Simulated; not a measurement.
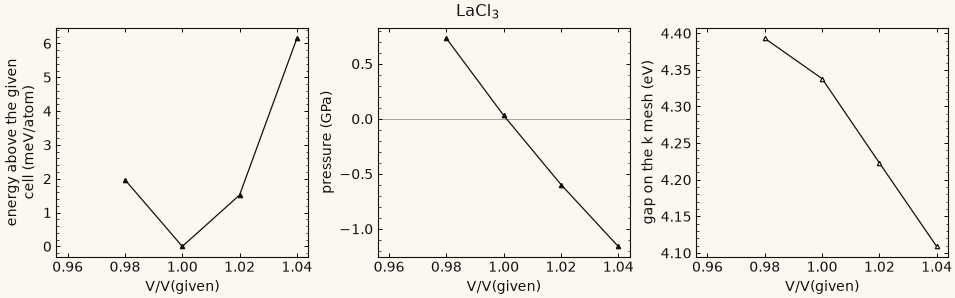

The picture above shows the energy above the given cell, pressure and gap on the k mesh against V/V(given) for LaCl₃, space group Pm-3m (No. 221) (cell built by us, not taken from a database).

Cell as given: a = 5.520 Å, b = 5.520 Å, c = 5.520 Å, α = 90.00°, β = 90.00°, γ = 90.00°; 4 atoms.

Calculation: plane-wave density functional theory, PAW datasets, Gaussian smearing 0.05 eV: equation of state, the given cell scaled in volume with shape and atoms relaxed at each volume (as far as symmetry leaves them free); third-order Birch-Murnaghan fit. Level: PBEsol, no spin polarisation.

| setting | value |
| --- | --- |
| PAW set | soft_2 |
| wave cutoff | 420 eV |
| k mesh | 6×6×6 |

V(given) is 42.05 Å³/atom.

The point at V/V(given) 0.96 is left out of the plot. What does the calculation give there?

```csv
V/V(given),energy above the given cell (meV/atom),pressure (GPa),gap on the k mesh (eV)
0.96,7.82,1.513,4.411
```

Time and hardware: 5 of the runs behind this (PBEsol single point; inputs of 4 atoms) needed 2.4 to 7.7 s of wall time each (median 2.5 s), on 4 threads (processor not recorded). The program was a development build.
